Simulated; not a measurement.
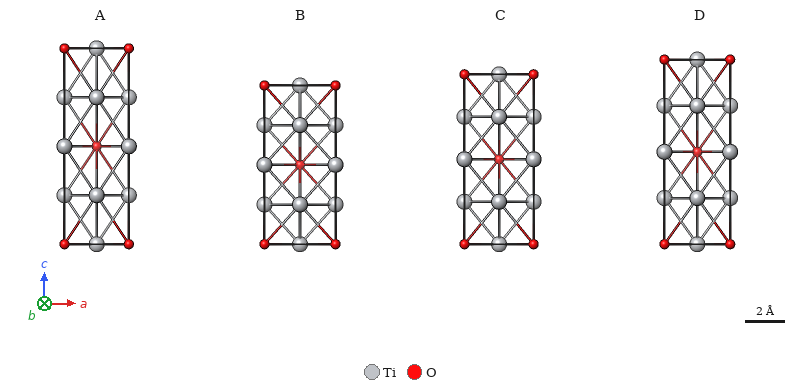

4 geometries from one relaxation of crystalline Ti₃O (built on the TiAl3 (D0_22)_139 type), in shuffled order. The picture is a ball-and-stick view of the conventional cell (2 times the calculation's cell), seen along the b axis. Lengths and directions refer to the drawn axes.

Case: TiAl3 (D0_22) type (I4/mmm, No. 139).

Method: DFT PBE, scalar-relativistic, plane waves, PAW. (plane-wave cutoff 420 eV; k-point mesh 18 × 18 × 18; occupations gaussian; smearing width 0.1 eV; no spin polarisation; cell and atoms relaxed; force threshold 0.01 eV/Å; at most 80 steps)

> Put them in the order of the run, from the start to the converged end.

B, C, D, A. They are steps 0, 2, 4, 14, at +55.0 meV per atom, +32.8 meV per atom, +22.2 meV per atom relative to the last. The atoms keep their places relative to the cell (all moves are under 0.005 Å). Cell: a = b 3.689 → 3.342 Å (−9.4 %), c 8.240 → 10.165 Å (+23.4 %). Volume +1.2 %. Near-neighbour distances that change, for instance: Ti–Ti 2.765 → 3.041 Å, O–Ti 2.765 → 3.041 Å, Ti–Ti 2.609 → 2.363 Å, O–Ti 2.609 → 2.363 Å. The space group stays I4/mmm (No. 139). The energy falls by 55.0 meV per atom in 10 accepted moves (14 points after the start). All forces vanish by symmetry, so only the cell relaxes. The pressure goes from 1.52 to 0.01 GPa. The line search rejected the trial step at point 5 of the run, counted from 0. The SCF was repeated 3 times at an unchanged geometry on a basis and grid sized afresh for the cell, which shifted the energy by 13.1 meV per atom at most.

Time and hardware: the PBE cell relaxation behind this (4 atoms in its input) needed 21 min on one thread of Arm Neoverse N1, with a peak memory of 0.83 GiB. Command: `dft run input.yaml --threads 1 --pin off --max-ram 2560MiB --backend cpu --events-out ev --progress --plain --runs-dir out`. The host was shared, and the program was a development build.
